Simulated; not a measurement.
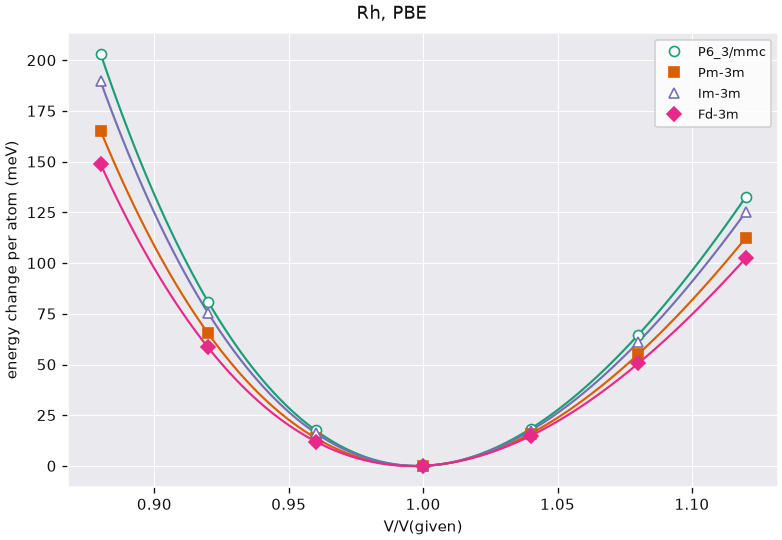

Plotted: energy change per atom against V/V(given), with one curve for each structure, for Rh. Each energy curve has its own zero, so the curves don't rank the structures.

How it was computed, with an electronic-structure code: plane-wave DFT, scalar-relativistic PAW made under PBE with cores redone for the functional, no dispersion; the given relaxed cell is scaled uniformly, energy at zero smearing counts from the unscaled cell, pressure at the given Fermi-Dirac smearing is positive in compression. Level: PBE, no spin polarisation.

wave cutoff 420 eV; smearing width 0.1 eV.

Settings that differ: P6_3/mmc: k mesh 15×15×4; Pm-3m: k mesh 14×14×14; Im-3m: k mesh 16×16×16; Fd-3m: k mesh 11×11×11; V(given) differs: P6_3/mmc 14.09 Å³/atom, Pm-3m 16.33 Å³/atom, Im-3m 14.50 Å³/atom, Fd-3m 20.99 Å³/atom.

Tabulate the plotted points.

P6_3/mmc:
```tsv
V/V(given)	energy change per atom (meV)
0.88	203
0.92	81
0.96	18
1.00	0
1.04	18
1.08	65
1.12	133
```

Pm-3m:
```tsv
V/V(given)	energy change per atom (meV)
0.88	165
0.92	65
0.96	14
1.00	0
1.04	16
1.08	55
1.12	112
```

Im-3m:
```tsv
V/V(given)	energy change per atom (meV)
0.88	190
0.92	75
0.96	16
1.00	0
1.04	17
1.08	61
1.12	125
```

Fd-3m:
```tsv
V/V(given)	energy change per atom (meV)
0.88	149
0.92	58
0.96	12
1.00	0
1.04	15
1.08	51
1.12	102
```

Run times: 28 timed runs behind this (PBE equation of state) took 1.7 to 15 s of wall time each (median 3.2 s), on one thread of Intel Xeon Platinum 8259CL (Skylake/Cascade Lake). Launch command: `dft run input.yaml --threads 1 --pin off --max-ram 3584MiB --backend cpu --events-out ev --progress --plain --runs-dir out`. The hosts were shared, so the times are rough. The program was a development build.
